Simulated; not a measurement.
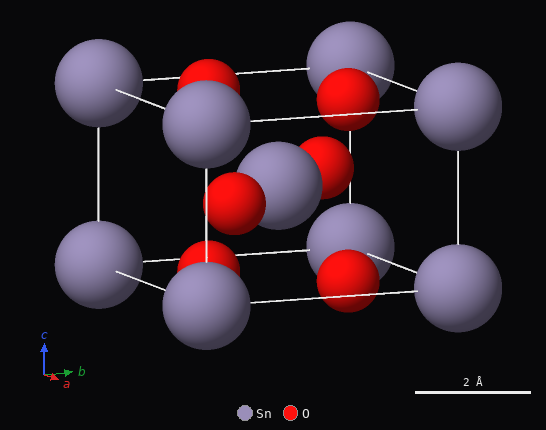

An orthographic spheres-only view of the structure, slightly off an axis. The box is the simulation cell; atoms on or close to its faces, edges and corners are drawn wherever they repeat.

```yaml
crystal:
  lattice:
    - [4.76024, 0.00000, 0.00000]
    - [0.00000, 4.76024, 0.00000]
    - [0.00000, 0.00000, 3.20078]
  atoms:
    - { symbol: Sn, position: [0.00000, 0.00000, 0.00000] }
    - { symbol: Sn, position: [0.50000, 0.50000, 0.50000] }
    - { symbol: O, position: [0.30591, 0.30591, 0.00000] }
    - { symbol: O, position: [0.80591, 0.19409, 0.50000] }
    - { symbol: O, position: [0.19409, 0.80591, 0.50000] }
    - { symbol: O, position: [0.69409, 0.69409, 0.00000] }
```

Results below were computed with DFT r2SCAN, scalar-relativistic, plane waves, PAW; the settings were a basis cut at 500 eV, a 6×6×10 mesh of k-points, Gaussian smearing of 0.05 eV, no spin polarisation.

### How charged are the atoms, by the Bader scheme?

Sn +2.62 e; O -1.31 e.

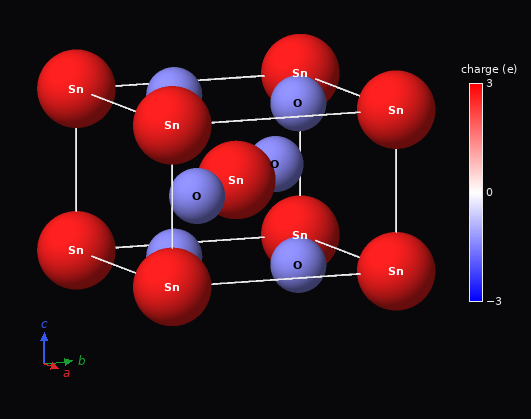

The atoms coloured by those charges.

Provenance: a structure type known for this compound. Earlier steps of the study, as a rule a relaxation of our own, may have changed the cell and positions, so they can lie some per cent off the listed ones. A calculation with the program used it as input.

Run time: the r2SCAN single point behind this (6 atoms in its input) took 25 s (wall time) on 4 threads of Intel Xeon Platinum 8488C (Sapphire Rapids), with a peak memory of 0.76 GiB. Launch command: `dft run input.yaml --threads 4 --pin off --max-ram 7168MiB --backend cpu --events-out ev --progress --plain --runs-dir out`. The host was shared, so the time is rough. The program was a development build.
